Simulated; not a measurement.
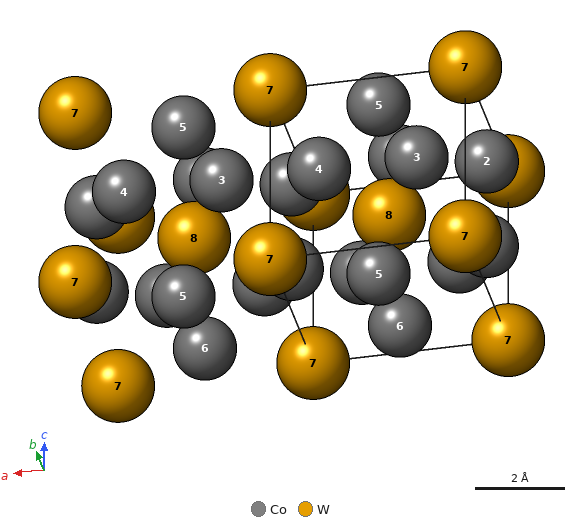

Starting structure of solid Co3W (built on the A15_223 type) (coarse preliminary run). A spheres-only model of the cell of the calculation, repeated 2 × 1 × 1 with one cell outlined, seen from a free direction.

Case: A15 type (Pm-3n, No. 223).

The calculation used DFT r2SCAN, scalar-relativistic, plane waves, PAW.

Input
```yaml
crystal:
  lattice:
    - [4.522342273, 0.0, 0.0]
    - [0.0, 4.522342273, 0.0]
    - [0.0, 0.0, 4.522342273]
  atoms:
    - { symbol: Co, position: [0.0, 0.5, 0.25], spin: 1.25 }
    - { symbol: Co, position: [0.0, 0.5, 0.75], spin: 1.25 }
    - { symbol: Co, position: [0.25, 0.0, 0.5], spin: 1.25 }
    - { symbol: Co, position: [0.75, 0.0, 0.5], spin: 1.25 }
    - { symbol: Co, position: [0.5, 0.75, 0.0], spin: 1.25 }
    - { symbol: Co, position: [0.5, 0.25, 0.0], spin: 1.25 }
    - { symbol: W, position: [0.0, 0.0, 0.0], spin: -0.29 }
    - { symbol: W, position: [0.5, 0.5, 0.5], spin: -0.29 }
basis:
  ecutwfc: 500
kpoints:
  mp_grid: { grid: [4, 4, 4] }
hamiltonian:
  xc: r2scan
scf:
  occupations: { method: gaussian, width: 0.1 }
  lower_state_search: "off"
output:
  forces: true
  stress: true
  eigenvalues: true
  populations: true
magnetization:
  spin_polarized: true
relax:
  adjacent_minimum: "off"
  f_tol: 0.04
  max_steps: 70
  cell: { stress_tol: 0.4 }
```

Command:
```bash
dft run input.yaml --threads 1 --pin off --max-ram 2560MiB --backend cpu --events-out ev --progress --plain --runs-dir out
```

**What does the optimiser find from here?**

Over 2 accepted moves (3 points after the start) the energy falls by 46.7 meV per cell of the calculation. All forces vanish by symmetry, so only the cell relaxes. The pressure goes from 6.76 to 0.04 GPa. The SCF was repeated once at an unchanged geometry on a basis and grid sized afresh for the cell, which shifted the energy by 2.0 meV per cell of the calculation at most. No atom moves by more than 0.005 Å relative to the cell. The drawn cell changes as follows: a = b = c 4.522 → 4.559 Å (+0.8 %); the volume changes by +2.4 %. Near-neighbour distances that change, for instance: Co1–W7 2.528 → 2.548 Å, Co1–Co2 2.261 → 2.279 Å. The space group stays Pm-3n (No. 223).

History of the run:

```json
{"step": "0", "E − E(0), meV/atom": "0.00", "pressure, GPa": "6.76", "volume, Å³/atom": "11.561", "note": ""}
{"step": "1", "E − E(0), meV/atom": "-5.57", "pressure, GPa": "0.57", "volume, Å³/atom": "11.818", "note": ""}
{"step": "2", "E − E(0), meV/atom": "-5.59", "pressure, GPa": "0.02", "volume, Å³/atom": "11.842", "note": ""}
{"step": "3", "E − E(0), meV/atom": "-5.84", "pressure, GPa": "0.04", "volume, Å³/atom": "11.842", "note": "same geometry, new basis"}
```

The structure at the end:

```
Co W
1.0
     4.55871    0.00000    0.00000
     0.00000    4.55871    0.00000
     0.00000    0.00000    4.55871
Co W
6 2
Cartesian
  0.0000 2.2794 1.1397
  0.0000 2.2794 3.4190
  1.1397 0.0000 2.2794
  3.4190 0.0000 2.2794
  2.2794 3.4190 0.0000
  2.2794 1.1397 0.0000
  0.0000 0.0000 0.0000
  2.2794 2.2794 2.2794
```

Time and hardware: the r2SCAN cell relaxation behind this (8 atoms in its input) took 68 s of wall time on one thread of Intel Xeon 6975P-C (Granite Rapids), with a peak memory of 0.73 GiB. The host was shared, and the program was a development build.
